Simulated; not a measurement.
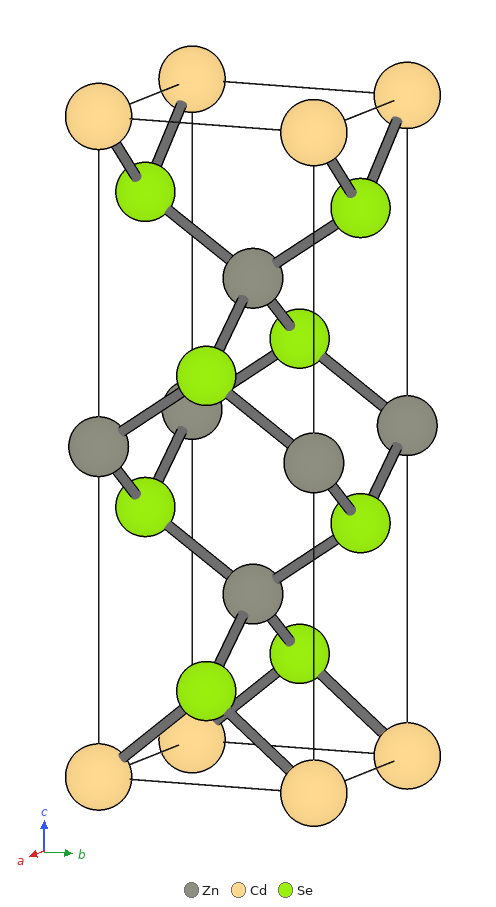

The structure above is drawn in ball-and-stick style and viewed slightly off an axis. One conventional unit cell is outlined, and atoms on its boundary appear in each equivalent place. Cell: a = 4.12 Å, b = 4.12 Å, c = 11.78 Å, α = 90.00°, β = 90.00°, γ = 90.00°.

The cell started as a structure type filled with these elements by a generator (whether the compound takes this form wasn't checked). Earlier steps of the study may have refined or changed the cell and positions. It went into a calculation with the program.

Characterise what is shown.

Answer. Its composition is Zn$_{3}$CdSe$_{4}$. It belongs to space group P-4m2 (No. 115) and has a primitive tetragonal lattice. The cell has 8 atoms, namely 3 Zn, 1 Cd, 4 Se. The neighbours of Zn are four Se in a tetrahedral arrangement at about 2.5 Å. About every Cd there are four Se in a distorted tetrahedral arrangement at about 2.7 Å. Se takes two kinds of site: 2g with two Zn and two Cd in a distorted tetrahedral arrangement (about 2.5 Å to Zn, 2.7 Å to Cd); 2g with four Zn in a tetrahedral arrangement at about 2.5 Å. The bonds build a three-dimensional framework.

Theory: DFT PBE, scalar-relativistic, plane waves, PAW. Numerical settings: a cutoff energy of 420 eV, k-point mesh 8×8×4, Gaussian smearing of 0.02 eV, no spin polarisation.

How large a gap does the method give, if there is one?

Answer. A semiconductor at this level, with a gap of 0.89 eV, direct.

How charged are the atoms, by the Bader scheme?

Answer. Zn +0.75 e; Cd +0.71 e; Se -0.74 e.

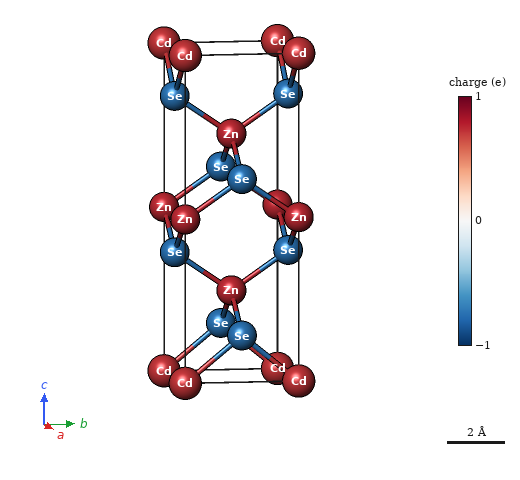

The atoms coloured by those charges. The run's cell of 8 atoms is drawn.

Does the calculation find this structure at rest?

Answer. Yes. The largest force is 0.01 eV/Å. The pressure is 0.0 GPa, close to zero.

Timing: the PBE single point behind this (8 atoms in its input) took 7.5 min (wall time) on one thread of Arm Neoverse V2, with a peak memory of 1.3 GiB. Command: `dft run input.yaml --threads 1 --pin off --max-ram 2560MiB --backend cpu --events-out ev --progress --plain --runs-dir out`. The host was shared, and the program was a development build.
